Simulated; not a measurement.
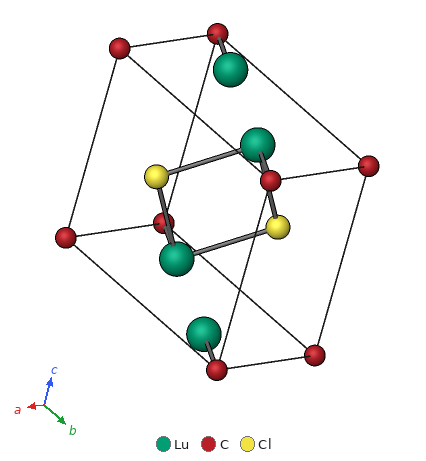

Ball-and-stick representation of a periodic structure, projected from a general direction. The frame is the simulation cell; atoms at its boundary are shown with their periodic copies.

The run was set up as follows:
```yaml
crystal:
  lattice:
    - [-2.7574093353, 2.6764018147, 4.1254215782]
    - [2.7574093353, -2.6764018147, 4.1254215782]
    - [2.7574093353, 2.6764018147, -4.1254215782]
  atoms:
    - { symbol: Lu, position: [0.755887937, 0.755887937, 0.0] }
    - { symbol: Lu, position: [0.244112063, 0.244112063, 0.0] }
    - { symbol: C, position: [0.0, 0.0, 0.0] }
    - { symbol: Cl, position: [0.2211435282, 0.7211435282, 0.5] }
    - { symbol: Cl, position: [0.7788564718, 0.2788564718, 0.5] }
kpoints:
  mp_grid: { grid: [8, 8, 8] }
  band_path:
    path:
      - [0.0, 0.0, 0.0]
      - [0.5, 0.5, -0.5]
      - [0.3552218585, 0.6447781415, -0.6447781415]
      - [-0.3552218585, 0.3552218585, -0.3552218585]
      - [-0.3616878215, 0.3616878215, 0.3616878215]
      - [0.3616878215, 0.6383121785, -0.3616878215]
      - [0.0, 0.5, -0.5]
      - [-0.25, 0.75, -0.25]
      - [0.0, 0.5, 0.0]
    npoints: 1
hamiltonian:
  xc: r2scan
  dispersion: rvv10
scf:
  occupations: { method: fermi_dirac, width: 0.03 }
  n_extra_bands: 5
output:
  forces: true
  stress: true
  eigenvalues: true
  write_density: true
  write_potential: true
  elf: true
  volumetric_format: npy
```
Run as:
```sh
dft run input.yaml --threads 2 --pin off --max-ram 2211MiB --backend cpu --events-out ev --progress --plain --runs-dir out
```

Electronic-structure method: unnamed code, DFT, r2SCAN+rVV10, plane waves, PAW. Parameters: a cutoff energy of 500 eV, the zone sampled with 8×8×8 points, Fermi-Dirac smearing of 0.03 eV, no spin polarisation.

**What does the calculation say: metal or gapped?**

A metal: bands cross the Fermi level.

**Which way would the volume go on relaxing?**

The computed pressure is 0.0 GPa, close to zero.

The structure was taken from a structure type filled with these elements by a generator (whether the compound takes this form wasn't checked). Earlier steps of the study may have refined or changed the cell and positions. It was run through an electronic-structure code as a DFT input.

Timing: the r2SCAN+rVV10 single point behind this (5 atoms in its input) took 38 s of wall time on 2 threads of Intel Xeon Platinum 8488C (Sapphire Rapids), with a peak memory of 1.2 GiB. The host was shared, so the time is rough. The program was a development build.
